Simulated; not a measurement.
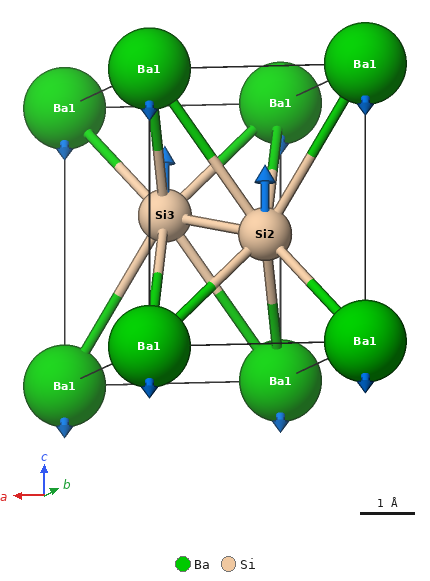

One vibrational mode of crystalline BaSi$_{2}$ (a generated structure) at the zone centre. The blue arrows give the relative displacements of the atoms. The picture is a ball-and-stick view of the cell of the calculation, seen from a free direction.

Theory: DFT PBE, scalar-relativistic, plane waves, PAW.

Input
```yaml
crystal:
  lattice:
    - [4.0789245971, 0.0, 0.0]
    - [-2.0394622986, 3.5324523212, 0.0]
    - [0.0, 0.0, 5.3094684975]
  atoms:
    - { symbol: Ba, position: [0.0, 0.0, 0.0] }
    - { symbol: Si, position: [0.3333333333, 0.6666666667, 0.4396495448] }
    - { symbol: Si, position: [0.6666666667, 0.3333333333, 0.5603504552] }
basis:
  ecutwfc: 420
kpoints:
  mp_grid: { grid: [12, 12, 10] }
hamiltonian:
  xc: pbe
scf:
  occupations: { method: fermi_dirac, width: 0.15 }
output:
  eigenvalues: true
phonons:
  method: dfpt
  eigenvectors: true
  qmesh: [2, 2, 1]
  temperatures: { t_max: 1000, t_step: 100 }
  qpath:
    path:
      - [[0.0, 0.0, 0.0], [0.5, 0.0, 0.0], [0.33333333, 0.33333333, 0.0], [0.0, 0.0, 0.0], [0.0, 0.0, 0.5], [0.5, 0.0, 0.5], [0.33333333, 0.33333333, 0.5], [0.0, 0.0, 0.5]]
      - [[0.5, 0.0, 0.5], [0.5, 0.0, 0.0]]
      - [[0.33333333, 0.33333333, 0.5], [0.33333333, 0.33333333, 0.0]]
    npoints: 8
```

Run as
```bash
dft run input.yaml --threads 1 --pin off --max-ram 2048MiB --backend cpu --events-out ev --progress --plain --runs-dir out
```

The frequencies depend somewhat on the k-mesh and the smearing.

Q: Give the symmetry, activity and frequency of this mode.

A: This is the A₂u mode at 162 cm⁻¹, optical level 2 of 4, counted from below, infrared-active by symmetry. The Si sublattice moves against the Ba sublattice, along c; the kinetic energy is shared as Si 71 %, Ba 29 %. In this calculation the crystal has no gap, so free carriers would screen its infrared response.

Time and hardware: the PBE phonon run behind this took 4.6 min of wall time on one thread of Arm Neoverse V2, with a peak memory of 1.3 GiB. The host was shared, and the program was a development build.
